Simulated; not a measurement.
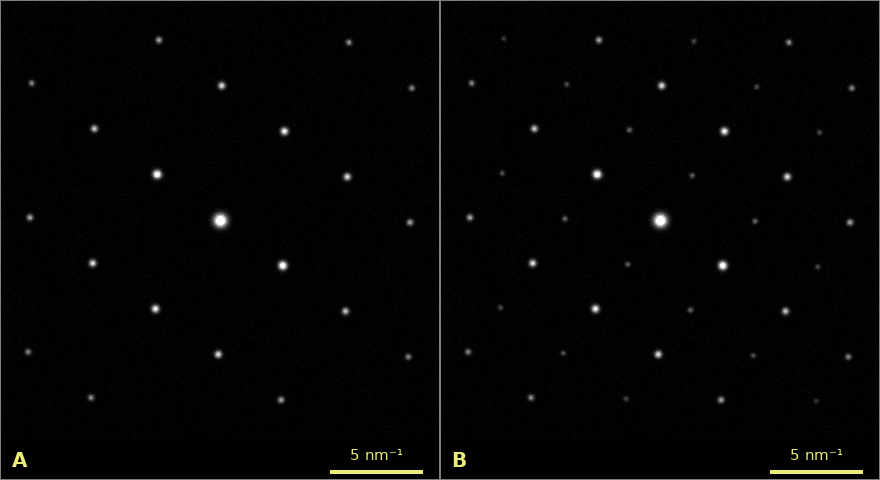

Two kinematic electron diffraction simulations (80 kV, B = 0.5 Å²) along [110] of ZrPt, space group Pm-3m (No. 221), a = 3.32 Å. In one, Zr and Pt are ordered as in the structure; in the other they share their sites at random (average scattering factor, positions unchanged, diffuse scattering left out). Structure: the input geometry of an electronic-structure calculation (not necessarily at equilibrium).

Which pattern belongs to the ordered crystal, and which reflections tell?

B is ordered. It has superlattice reflections such as 0 0 1, 1 -1 -1, 1 -1 1, 0 0 3 (d = 3.32 Å for the first), whose structure factor is proportional to f(Zr) − f(Pt); they vanish when the two elements are mixed, because the mixed crystal has a smaller primitive cell, and only the fundamental reflections remain.

Timing: the PBEsol single point behind this (2 atoms in its input) took 1.4 s of wall time on 4 threads (processor not recorded). The program was a development build.
